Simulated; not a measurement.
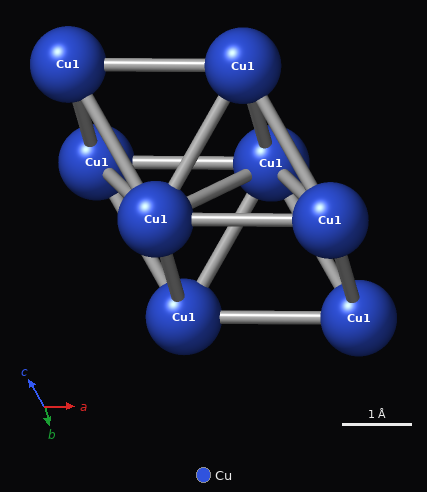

*The input geometry (ball-and-stick view of the cell of the calculation, seen at an oblique angle; atoms are numbered from 1 in the order of the input).*

## Geometry relaxation of Cu

The run: geometry relaxation of Cu (1 atom in the cell). Method and program: DFT PBE, scalar-relativistic, plane waves, PAW, no spin polarisation.

The structure was made by a generator, so it may or may not be a known phase. Figures and captions count atoms from 1; the log counts them from 0 in places.

## The input
```yaml
crystal:
  lattice:
    - [-1.3080378489, 1.3080378489, 1.8510685435]
    - [1.3080378489, -1.3080378489, 1.8510685435]
    - [1.3080378489, 1.3080378489, -1.8510685435]
  atoms:
    - { symbol: Cu, position: [0.0, 0.0, 0.0] }
basis:
  ecutwfc: 420
kpoints:
  mp_grid: { grid: [30, 30, 30] }
hamiltonian:
  xc: pbe
scf:
  occupations: { method: gaussian, width: 0.1 }
output:
  forces: true
  stress: true
  eigenvalues: true
  write_density: true
  write_potential: true
  elf: true
  volumetric_format: npy
relax:
  adjacent_minimum: "off"
  f_tol: 0.01
  max_steps: 30
  cell: { stress_tol: 0.1, fix: [volume] }
```

Command:
```bash
dft run input.yaml --threads 1 --pin off --max-ram 2560MiB --backend cpu --events-out ev --progress --plain --runs-dir out
```

## Output
```
Engine: dft, aarch64-unknown-linux-gnu
Pseudopotentials: kind: paw
Pseudopotential: Cu, paw, valence charge 19, recommended cutoff 420 eV (normal), Cu.paw
Functional definition: PBE
  parameter kappa = 0.804
  parameter beta = 0.06672455060314922
  exchange = pbe_x(kappa = kappa, mu = beta*pi^2/3)
  correlation = pbe_c(beta = beta)
Crystal: 1 atoms, lattice volume = 12.668 Å³
Basis set: ecut = 420 eV, 259 PW (Γ), exchange–correlation on 36×36×36 points (8 copies of the dense FFT grid, shifted against one another)
Bands: 14, of which v1, the nominal top of the filled ones, is band 10 counted from 1 (9 counted from 0)
Symmetry: 16 space group operations
Space group: I4/mmm (ITA 139), of the structure as read, at distance tolerance 2.3e-5 Å
k-points: 1992 of 27000
Non-local potential: Cu, projectors of the file, l = 0: 3, l = 1: 2, l = 2: 3, l = 3: 1
PAW form: soft (Blöchl's): semilocal exchange-correlation on the pseudo side does not see the compensation charge
PAW one-centre angular grid: Cu, 590 points (default); XC on 64 Gauss nodes
Initial density: superposition of atomic densities (neutral atoms: chi_scale 0, normalization atom), corrected by the library's trained network
Initial wavefunctions: pseudopotential atomic-orbital guess
Functional: x = pbe(κ = 0.804, μ = 0.2195149727645171), c = pbe(β = 0.06672455060314922)
SCF iter   1: F=—  HF=-6625.158458 eV  |F-HF|=—  |Δ(HF+E_count)|=         —  Δρ=7.64e-4  dr2=2.21e-5  ethr=1.77e-3  ⟨swp⟩=5.2  Hψ=137782  notcnv=0
preconditioner: auto → none  [metal: Δε(μ)=0.061 eV  Ē_g=16.229 eV  σ=0.100 eV  W_gap=0.33  n_scr=0 (ndim 8)  ℏωp=34.6 eV  f_vac=0.000  D(μ)=0.26/eV (n_scr^D=0)]
SCF iter   2: F=—  HF=-6625.158568 eV  |F-HF|=—  |Δ(HF+E_count)|=   1.10e-4  Δρ=3.56e-4  dr2=3.78e-6  ethr=1.16e-7  ⟨swp⟩=3.2  Hψ=71300  notcnv=0
SCF iter   3: F=—  HF=-6625.158576 eV  |F-HF|=—  |Δ(HF+E_count)|=   8.27e-6  Δρ=1.73e-4  dr2=6.98e-7  ethr=1.99e-8  ⟨swp⟩=2.0  Hψ=38045  notcnv=0
SCF iter   4: F=—  HF=-6625.158579 eV  |F-HF|=—  |Δ(HF+E_count)|=   2.78e-6  Δρ=7.19e-5  dr2=1.19e-7  ethr=3.67e-9  ⟨swp⟩=2.1  Hψ=34034  notcnv=0
iter 5 did not close the SCF: its close was put off for the readings that it lacked (scf_convergence_deferred on its scf_iter line)
SCF iter   5: F=-6625.158580 eV  HF=-6625.158580 eV  |F-HF|=2.16e-8  |Δ(HF+E_count)|=   5.51e-7  Δρ=1.55e-5  dr2=5.51e-9  ethr=6.26e-10  ⟨swp⟩=2.0  Hψ=35431  notcnv=0
SCF iter   6: F=-6625.158580 eV  HF=-6625.158580 eV  |F-HF|=2.53e-10  |Δ(HF+E_count)|=   2.50e-8  Δρ=1.71e-6  dr2=6.91e-11  ethr=2.90e-11  ⟨swp⟩=5.7  Hψ=145839  notcnv=0
SCF 1 converged in 6 iterations: F = -6625.158580 eV  dr2 = 6.91e-11
  greatest PAW one-centre occupation: 1.000 electrons in one spin orbital (limit 2), on the Cu atom at site 0 (counted from 0), in its partial waves of l = 0
relax step   1: F+E_penalty+E_count = -6625.15857954 eV  Δ(F+E_penalty+E_count) = +0.000e0 eV  max|allowed force component| = 0.000e0 eV/Å  Δτ_max = 0.0000 Å  P = -7.104 GPa  Ω = 12.668 Å³  fix = [volume]  reactions: volume -7.104 GPa  (6 SCF iters, dr2 threshold 1.00e-7 eV, accepted)
Initial density: handed on by an earlier stage of this run
Initial wavefunctions: pseudopotential atomic-orbital guess (no wavefunctions were taken with the density)
iter 1 solved again at ethr=1.89e-10 eV; its pass at ethr=3.10e-3 eV (dr2=3.59e-8 eV) is discarded
SCF iter   1: F=—  HF=-6625.158580 eV  |F-HF|=—  |Δ(HF+E_count)|=         —  Δρ=1.75e-6  dr2=7.96e-11  ethr=1.89e-10  ⟨swp⟩=4.1  Hψ=241428  notcnv=0
preconditioner: auto → none  [metal: Δε(μ)=0.061 eV  Ē_g=16.232 eV  σ=0.100 eV  W_gap=0.33  n_scr=0 (ndim 8)  ℏωp=34.6 eV  f_vac=0.000  D(μ)=0.26/eV (n_scr^D=0)]
iter 2 did not close the SCF: its close was put off for the readings that it lacked (scf_convergence_deferred on its scf_iter line)
SCF iter   2: F=-6625.158580 eV  HF=-6625.158580 eV  |F-HF|=8.28e-11  |Δ(HF+E_count)|=   2.51e-7  Δρ=9.21e-7  dr2=2.23e-11  ethr=1.00e-12  ⟨swp⟩=2.4  Hψ=42627  notcnv=0
iter 3 did not close the SCF: its close was put off for the readings that it lacked (scf_convergence_deferred on its scf_iter line)
SCF iter   3: F=-6625.158580 eV  HF=-6625.158580 eV  |F-HF|=0.00e0  |Δ(HF+E_count)|=  8.28e-11  Δρ=1.58e-7  dr2=1.39e-12  ethr=1.00e-12  ⟨swp⟩=1.3  Hψ=28484  notcnv=0
iter 4 did not close the SCF: its close was put off for the readings that it lacked (scf_convergence_deferred on its scf_iter line)
SCF iter   4: F=-6625.158580 eV  HF=-6625.158580 eV  |F-HF|=1.82e-12  |Δ(HF+E_count)|=    0.00e0  Δρ=1.07e-7  dr2=7.70e-13  ethr=1.00e-12  ⟨swp⟩=1.0  Hψ=27888  notcnv=0
iter 5 did not close the SCF: its close was put off for the readings that it lacked (scf_convergence_deferred on its scf_iter line)
SCF iter   5: F=-6625.158580 eV  HF=-6625.158580 eV  |F-HF|=0.00e0  |Δ(HF+E_count)|=    0.00e0  Δρ=6.23e-9  dr2=1.50e-15  ethr=1.00e-12  ⟨swp⟩=1.0  Hψ=27888  notcnv=0
SCF iter   6: F=-6625.158580 eV  HF=-6625.158580 eV  |F-HF|=9.09e-13  |Δ(HF+E_count)|=  9.09e-13  Δρ=4.87e-10  dr2=1.06e-17  ethr=1.00e-12  ⟨swp⟩=2.4  Hψ=84210  notcnv=0
SCF 2 converged in 6 iterations: F = -6625.158580 eV  dr2 = 1.06e-17
relax step   2: F+E_penalty+E_count = -6625.15857954 eV  Δ(F+E_penalty+E_count) = -5.275e-11 eV  max|allowed force component| = 0.000e0 eV/Å  Δτ_max = 0.0000 Å  P = -7.104 GPa  Ω = 12.668 Å³  fix = [volume]  reactions: volume -7.104 GPa  stress off target by 2.04e-2 GPa on what of the cell is left free  SCF on the basis re-selected at this cell (its energy is not comparable with the rows above)  (6 SCF iters)
```

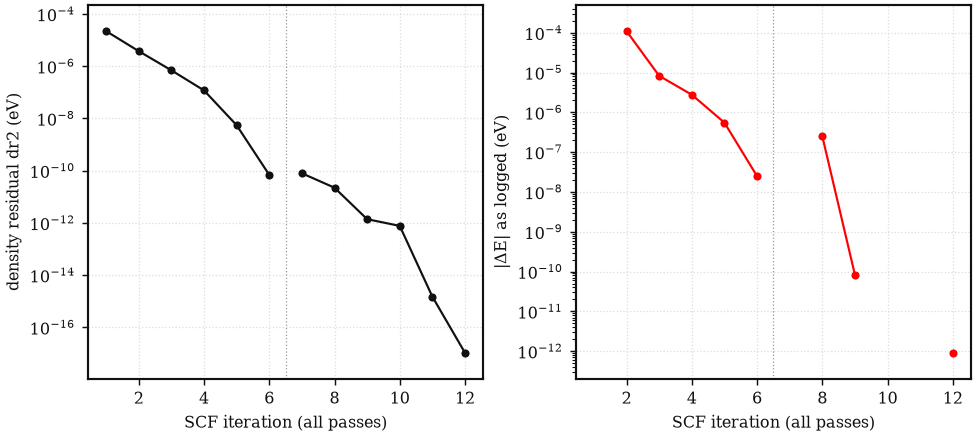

*Convergence of the self-consistent field: density residual dr2 and size of the energy change against the SCF iteration. The dotted lines part the SCF passes of the relaxation: geometry steps, rejected trials and re-solves on a re-selected basis.*

The passes take 6 and 6 iterations.

```
basis re-selected at this cell: Δ(F+E_penalty+E_count) = -5.275e-11 eV, ΔP = -0.000 GPa vs the last step (what re-selecting the basis moved, of the pressure what is left beyond the Pulay correction that the steps carried, after the strain that the cell walked since its last selection, with what the two solves' SCF thresholds leave and, on support functions, any second-order correction that the steps lacked; it is no measure of the basis error at this ecutwfc). This SCF's stress stands 2.04e-2 GPa from its target on what of the cell is left free (relax.cell.stress_tol is 1.00e-1 GPa) and its largest allowed force component is 0.00e0 eV/Å (relax.f_tol is 1.00e-2 eV/Å): within both
SCF converged after 6 iterations
Free energy (F): -6625.158580 eV
Harris-Foulkes:  -6625.158580 eV  (|F-HF|=9.09e-13)
Internal energy: -6625.157265 eV  (E = F + TS)
E sigma→0 (E₀):  -6625.157922 eV
Entropy (-TS):   -0.001315 eV (-1.315 meV/atom)
Fermi energy:    15.334169 eV
--- Per-component energies (eV) ---
  E_band       = -383.564705
  E_kinetic    = 299.110072
  E_local      = -4178.778128  (includes V_loc(G=0)·N_el)
  E_nonlocal   = 390.680012
  E_hartree    = 1836.876422
  E_xc         = -88.974751
  E_vxc        = -114.776263  (∫ρ·V_xc dr)
  E_paw        = -1663.786629  (= ΣΔE_a)
  E_vpaw       = -453.553493  (= ΣTr[D̂ρ^β])
  E_aug_tail   = 0.000252  (compensation charges beyond the density's cutoff)
  E_ewald      = -3220.284514
  E_smearing   = -0.001315  (= −TS)
  E_closure    = -0.000000  (closes the sum)
  Σ components = -6625.158580   (vs F -6625.158580, Δ=0.00e0)
--- Forces (eV/Å), atoms counted from 1 ---
  atom   1  Cu     0.00000000    -0.00000000    -0.00000000
  max |Σ_I F_I| component: 9.86e-32 eV/Å
--- Stress (GPa, compression-positive) ---
       -7.093398      -0.000000      -0.000000
       -0.000000      -7.093398       0.000000
       -0.000000       0.000000      -7.124004
  P = ⅓ Tr σ = -7.1036 GPa (-71.036 kbar)
--- Band table (eV; the first three rows and the last of 1992) ---
  k-point 0: bands = ["-97.1018", "-54.4293", "-54.4293", "-54.4293", "6.4242", "12.5094", "12.5123", "12.5123", "13.2564", "13.2593", "37.3466", "39.3212", "39.3221", "39.3221"]
  k-point 1: bands = ["-97.1016", "-54.4302", "-54.4297", "-54.4296", "6.4758", "12.4978", "12.5211", "12.5239", "13.2454", "13.2626", "37.1299", "38.7198", "38.7207", "39.1165"]
  k-point 2: bands = ["-97.1012", "-54.4327", "-54.4307", "-54.4307", "6.6297", "12.4550", "12.5560", "12.5587", "13.2069", "13.2784", "36.6131", "37.6041", "37.6049", "38.5907"]
  k-point 1991: bands = ["-97.0889", "-54.5067", "-54.4607", "-54.4607", "10.8235", "11.2482", "13.7583", "13.9048", "13.9048", "16.8033", "21.9222", "27.8104", "27.8104", "32.1827"]
--- Relaxed structure (1 steps of the walk, 1 accepted, 1 SCFs on fresh bases) ---
  F+E_penalty+E_count = -6625.15857954 eV   max|allowed force component| = 0.000e0 eV/Å   (the final SCF, on the basis selected at the relaxed cell)
  cell:  # Å, volume = 12.6684 Å³
    - [-1.3080378489, 1.3080378489, 1.8510685435]
    - [1.3080378489, -1.3080378489, 1.8510685435]
    - [1.3080378489, 1.3080378489, -1.8510685435]
  atoms:
    - { symbol: Cu, position: [0.0, 0.0, 0.0] }
```

## Trajectory as extended XYZ (Å, eV, eV/Å), 2 frames, from step=1 to step=2
```
1
Lattice="-1.3080 1.3080 1.8511 1.3080 -1.3080 1.8511 1.3080 1.3080 -1.8511" Properties=species:S:1:pos:R:3:forces:R:3 step=1 energy=-6625.15858 pressure_GPa=-7.10
Cu    0.0000    0.0000    0.0000    0.0000   0.0000   0.0000
1
Lattice="-1.3080 1.3080 1.8511 1.3080 -1.3080 1.8511 1.3080 1.3080 -1.8511" Properties=species:S:1:pos:R:3:forces:R:3 step=2 energy=-6625.15858 pressure_GPa=-7.10
Cu    0.0000    0.0000    0.0000    0.0000   0.0000   0.0000
```

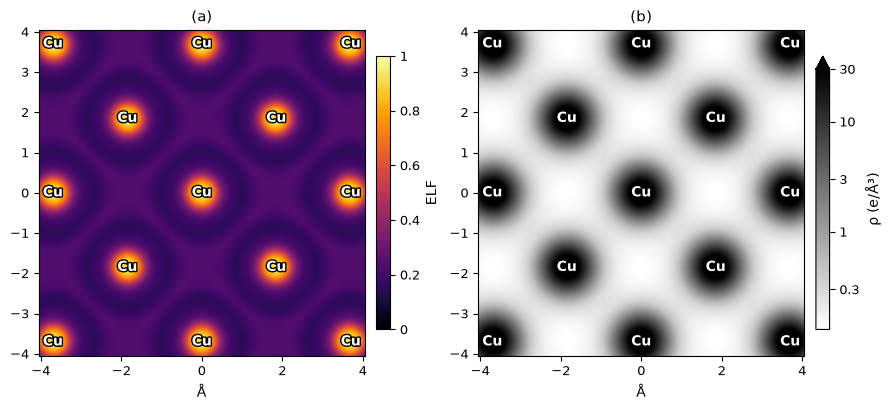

*(a) electron localisation function; (b) valence pseudo-density on the (100) plane of the conventional cell.*

Atoms in the plane: Cu. Cu–Cu (2.62 Å): the density is about 0.24 e/Å³ at the midpoint; the ELF is about 0.20 at the midpoint; no shared electron pair. Away from the nuclei the density in this plane falls to 0.13 e/Å³ at its lowest. The strong features right at Cu lie inside the PAW spheres (semicore, d or f shells) and say nothing about bonding. In a PAW calculation such maps are meaningful between the atoms, not at the nuclei.

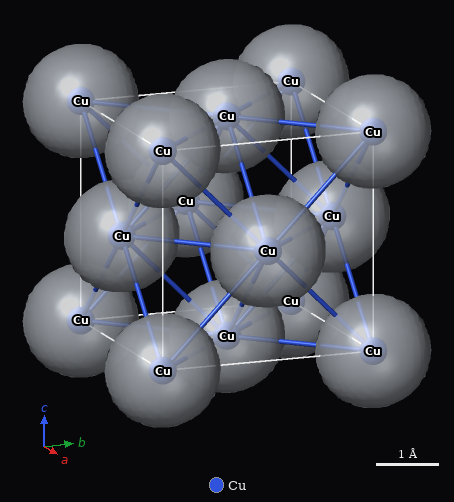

*Isosurface of the valence pseudo-density at 0.5 e/Å³ (grey), seen slightly off an axis. Sticks mark near contacts. The outline is the cell set on symmetry axes.*

At this value the density breaks into separate islands; it holds about 90 % of the electrons treated as valence (semicore included). It is pinched off along the Cu–Cu (2.62 Å) contacts. On the grid the lowest density along these lines, outside the cores, is 0.24 e/Å³ (Cu–Cu, 2.62 Å).

## Results in brief

| quantity | value |
| --- | --- |
| outcome | converged |
| space group (tolerance 0.01 Å) | Fm-3m (225) |
| electrons treated | 19 |
| free energy | −6625.1586 eV |
| Fermi energy | 15.334 eV |
| gap on the k-point mesh | none (metallic) |
| pressure | −7.10 GPa |
| final volume | 12.67 Å³ |
| largest force (length of the vector) at the end | under 0.001 eV/Å |
| final cell | a = 2.617 Å, b = 2.617 Å, c = 2.617 Å, α = 120.02°, β = 120.02°, γ = 89.96° |
| hardware | 1 thread of Arm Neoverse V2, 24 GiB of memory available, shared host |
| wall time | 43 s |
| peak memory | 0.67 GiB |

## Notes

The cell is under a tension of 7.1 GPa at this level, so it is not at its equilibrium volume.
